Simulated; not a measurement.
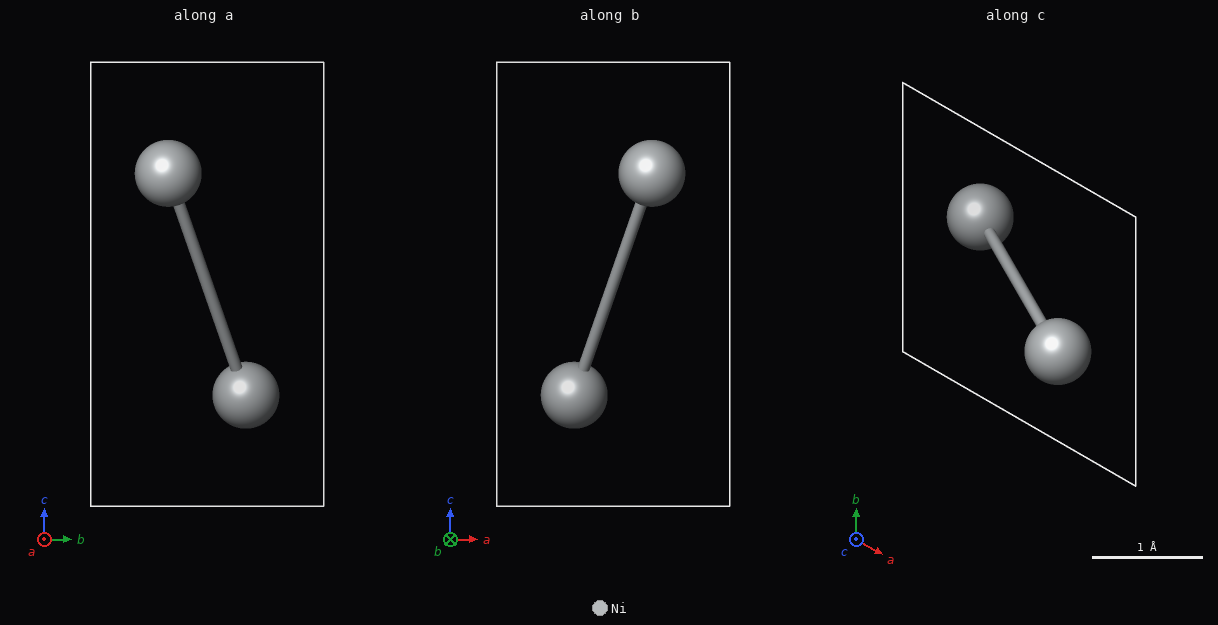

Ball-and-stick model, viewed along the a axis, along the b axis and along the c axis. The parallelepiped is the conventional unit cell.

Lattice parameters: a = 2.4458 Å, b = 2.4458 Å, c = 4.0343 Å, α = 90.000°, β = 90.000°, γ = 120.000°.

### Set out the cell and atoms as a CIF with its space group and independent sites.

```cif
data_structure
_symmetry_space_group_name_H-M 'P 63/m m c'
_symmetry_Int_Tables_number 194
_cell_length_a 2.4458
_cell_length_b 2.4458
_cell_length_c 4.0343
_cell_angle_alpha 90.000
_cell_angle_beta 90.000
_cell_angle_gamma 120.000
_cell_volume 20.90
loop_
_atom_site_label
_atom_site_type_symbol
_atom_site_symmetry_multiplicity
_atom_site_Wyckoff_symbol
_atom_site_fract_x
_atom_site_fract_y
_atom_site_fract_z
_atom_site_occupancy
Ni1 Ni 2 c 0.3333 0.6667 0.2500 1
```

Origin of the cell: a structure type filled with this element by a generator (whether the element takes this form wasn't checked). This is the structure after a relaxation with DFT, r2SCAN, plane waves (500 eV) with PAW, scalar-relativistic.

Timing: the r2SCAN relaxation behind this (2 atoms in its input) took 69 s (wall time) on one thread of Intel Xeon Platinum 8259CL (Skylake/Cascade Lake). Command: `dft run input.yaml --threads 1 --pin off --max-ram 3584MiB --backend cpu --events-out ev --progress --plain --runs-dir out`. The host was shared, so the time is rough. The program was a development build.
